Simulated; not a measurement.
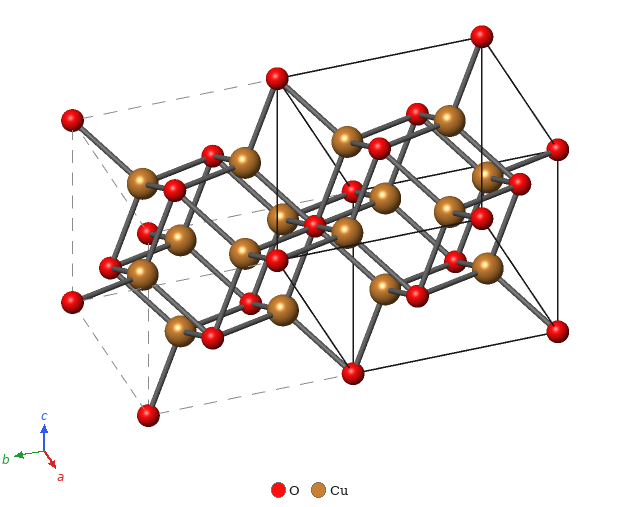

We look at a ball-and-stick model of the crystal from a general direction. The picture spans 1×2×1 cells, one conventional unit cell being drawn with solid lines.

Cu2O, space group Fm-3m (No. 225), a = 5.09 Å, b = 5.09 Å, c = 5.09 Å, α = 90.00°, β = 90.00°, γ = 90.00°.

Calculation details: DFT, PBE, plane waves, PAW; an energy cutoff of 420 eV, k-points about 0.27 Å⁻¹ apart, Fermi-Dirac smearing of 0.02 eV, no spin polarisation.

How large a gap does the method give, if there is one?

Answer. No gap: in this calculation bands cross the Fermi level.

What is the pressure at this volume?

Answer. The computed pressure is 5.9 GPa (compressed: it would expand).

The structure comes from a structure type filled with these elements by a generator (whether the compound takes this form wasn't checked). Earlier steps of the study, as a rule a relaxation of our own, may have changed the cell and positions, so they can lie some per cent off the listed ones. It went into a calculation with the program.

At this level of theory the run's own cell isn't at rest (compressed, at 6 GPa), so its distances can differ from those at equilibrium, the more so the softer the solid.

Time and hardware: the PBE band structure behind this (3 atoms in its input) took 1.9 s of wall time on 2 threads of Arm Neoverse V1, with a peak memory of 0.27 GiB. Command: `dft run input.yaml --threads 2 --pin off --max-ram 2211MiB --backend cpu --events-out ev --progress --plain --runs-dir out`. The host was shared, and the program was a development build.
